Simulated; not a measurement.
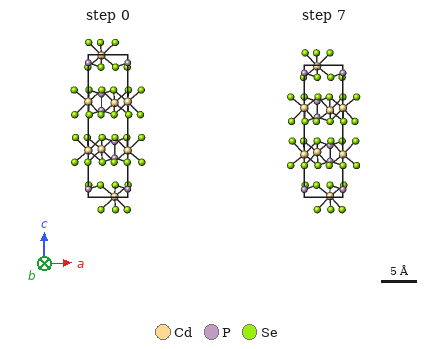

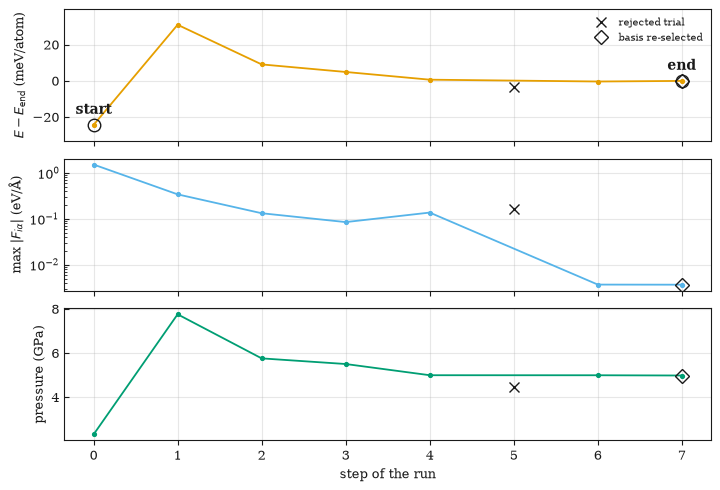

First and last geometry of a relaxation of solid CdPSe3 (a generated structure, set up in R3), with the history of the run. The picture is a ball-and-stick view of the conventional cell (3 times the calculation's cell), seen along the b axis. Lengths and directions refer to the drawn axes.

The start is a swapped structure.

Computed with an electronic-structure code, DFT, PAW plane waves, r2SCAN. Settings: plane-wave cutoff 500 eV; k-point mesh 4 × 4 × 4; occupations methfessel paxton; smearing width 0.0223 eV; no spin polarisation; cell and atoms relaxed; at most 80 steps.

What do the curves and the structures tell?

It converged. The largest moves relative to the cell, 0.16 Å, are those of Se atoms. Largest moves by element: Se 0.16 Å, Cd 0.10 Å, P 0.05 Å. Cell: a = b 6.533 → 6.396 Å (−2.1 %), c 20.458 → 18.973 Å (−7.3 %). Volume −11.1 %. Some distances before and after: P–P 2.338 → 2.237 Å, Cd–Se 2.841 → 2.755 Å, Cd–Se 2.887 → 2.825 Å, P–Se 2.122 → 2.178 Å. Among the angles between lasting bonds that change: Se–Cd–Se 83.0° → 78.3°, Se–Cd–Se 82.4° → 78.3°, Cd–Se–P 103.7° → 100.5°. The space group (tolerance 0.01 Å) goes from R3 (No. 146) to R-3 (No. 148). The energy rises by 24.3 meV per atom in 5 accepted moves (7 points after the start). With the target pressure of 5 GPa, the enthalpy E + pV changes by −63.1 meV per atom. The largest force component goes from 1.5 to 0.0037 eV/Å. The pressure goes from 2.31 to 4.99 GPa. The line search rejected the trial step at point 5 of the run, counted from 0. The SCF was repeated once at an unchanged geometry on a basis and grid sized afresh for the cell, which shifted the energy by 0.3 meV per atom at most. The run took roughly 19 core-minutes on a shared host.

```json
{"step": "0", "E − E(0), meV/atom": "0.00", "largest force component, eV/Å": "1.5350", "pressure, GPa": "2.31", "volume, Å³/atom": "25.206", "note": ""}
{"step": "1", "E − E(0), meV/atom": "55.36", "largest force component, eV/Å": "0.3430", "pressure, GPa": "7.76", "volume, Å³/atom": "21.854", "note": ""}
{"step": "2", "E − E(0), meV/atom": "33.45", "largest force component, eV/Å": "0.1329", "pressure, GPa": "5.76", "volume, Å³/atom": "22.221", "note": ""}
{"step": "3", "E − E(0), meV/atom": "29.27", "largest force component, eV/Å": "0.0852", "pressure, GPa": "5.51", "volume, Å³/atom": "22.280", "note": ""}
{"step": "4", "E − E(0), meV/atom": "25.00", "largest force component, eV/Å": "0.1373", "pressure, GPa": "5.00", "volume, Å³/atom": "22.385", "note": ""}
{"step": "5", "E − E(0), meV/atom": "20.98", "largest force component, eV/Å": "0.1609", "pressure, GPa": "4.45", "volume, Å³/atom": "22.540", "note": "rejected"}
{"step": "6", "E − E(0), meV/atom": "24.00", "largest force component, eV/Å": "0.0037", "pressure, GPa": "5.00", "volume, Å³/atom": "22.404", "note": ""}
{"step": "7", "E − E(0), meV/atom": "24.32", "largest force component, eV/Å": "0.0037", "pressure, GPa": "4.99", "volume, Å³/atom": "22.404", "note": "same geometry, new basis"}
```
